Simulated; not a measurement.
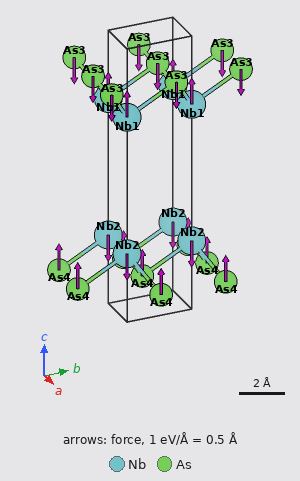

Starting geometry of crystalline NbAs (a generated structure, set up in P-3m1) (coarse preliminary run) with the computed forces as purple arrows. Style: ball-and-stick. Shown: the cell of the calculation, slightly off an axis.

The calculation used an electronic-structure code, DFT PBE, scalar-relativistic, plane waves, PAW.

The input:
```yaml
crystal:
  lattice:
    - [3.9173913, 0.0, 0.0]
    - [-1.95869565, 3.39256039, 0.0]
    - [0.0, 0.0, 12.53565217]
  atoms:
    - { symbol: Nb, position: [0.0, 0.0, 0.75] }
    - { symbol: Nb, position: [0.0, 0.0, 0.25] }
    - { symbol: As, position: [0.33333333, 0.66666667, 0.87] }
    - { symbol: As, position: [0.66666667, 0.33333333, 0.13] }
basis:
  ecutwfc: 420
kpoints:
  mp_grid: { grid: [6, 6, 2] }
hamiltonian:
  xc: pbe
scf:
  occupations: { method: gaussian, width: 0.1 }
  lower_state_search: "off"
output:
  forces: true
  stress: true
  eigenvalues: true
relax:
  adjacent_minimum: "off"
  f_tol: 0.04
  max_steps: 70
  cell: { stress_tol: 0.4 }
```

Launched with:
```bash
dft run input.yaml --threads 1 --pin off --max-ram 2048MiB --backend cpu --events-out ev --progress --plain --runs-dir out
```

What follows when this structure is relaxed?

It isn't relaxed: the largest force vector, on As atoms, is 2.49 eV/Å. Measured relative to the changing cell, the final displacements run against the starting forces (cosine between the two patterns −0.58). After 13 accepted moves (15 points after the start) the energy has fallen by 4.323 eV per cell of the calculation. The largest force component goes from 2.5 to 0.033 eV/Å. The pressure goes from −10.72 to −0.02 GPa. The line search rejected the trial step at point 13 of the run, counted from 0. The SCF was repeated once at an unchanged geometry on a basis and grid sized afresh for the cell, which shifted the energy by 2.9 meV per cell of the calculation at most. The largest moves relative to the cell, 0.83 Å, are those of Nb1 and Nb2. Nb1 goes along −c. Largest moves by element: Nb 0.83 Å, As 0.14 Å. Cell: a = b 3.917 → 3.311 Å (−15.5 %), c 12.536 → 8.429 Å (−32.8 %). Volume −52.0 %. Among the contacts that change: Nb1–Nb2 6.268 → 2.546 Å, As3–As4 3.967 → 3.128 Å, As3–As3 3.917 → 3.311 Å, Nb1–As3 2.716 → 2.561 Å. New near contacts form: Nb1–Nb2 (6.27 → 2.55 Å). Bond angles that change, for instance: As3–Nb1–As3 92.3° → 80.6°, Nb1–As3–Nb1 92.3° → 80.6°. The space group stays P-3m1 (No. 164).

Cost: the PBE cell relaxation behind this (4 atoms in its input) needed 35 s on one thread of AMD EPYC 9R14 (Zen 4), with a peak memory of 0.52 GiB. The host was shared with other jobs. The program was a development build.
